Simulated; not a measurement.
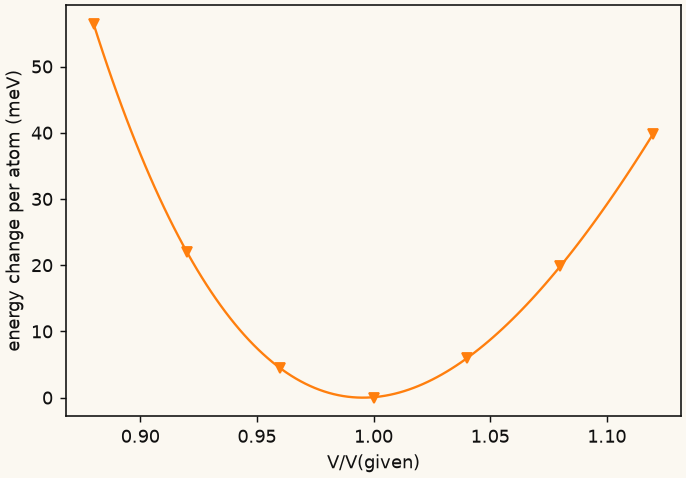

The picture above shows the energy change per atom against V/V(given).

Method: plane-wave DFT, scalar-relativistic PAW made under PBE with cores redone for the functional, no dispersion; the given relaxed cell is scaled uniformly, energy at zero smearing counts from the unscaled cell, pressure at the given Fermi-Dirac smearing is positive in compression. Level: r2SCAN, no spin polarisation.

For which of these solids was it computed?
A. La, Fd-3m (No. 227), 36.9 Å³/atom
B. Rb, Fm-3m (No. 225), 95.6 Å³/atom
C. Rh, P6_3/mmc (No. 194), 13.8 Å³/atom
D. Ga, Im-3m (No. 229), 18.2 Å³/atom

Answer. D, Ga: energy change per atom from 0.00 meV to 56.40 meV, V0 18.12 Å³/atom, B0 57.5 GPa. The others give: Rh, energy change per atom from 0 meV to 218 meV, V0 13.73 Å³/atom, B0 281 GPa; Rb, energy change per atom from 0.00 meV to 12.73 meV, V0 95.19 Å³/atom, B0 2.64 GPa; La, energy change per atom from 0 meV to 103 meV, V0 36.82 Å³/atom, B0 49.7 GPa.

Cost: 28 timed runs behind this (r2SCAN equation of state) needed 4.5 to 35 s of wall time each (median 10 s), on one thread of Intel Xeon Platinum 8259CL (Skylake/Cascade Lake). The hosts were shared with other jobs. The program was a development build.
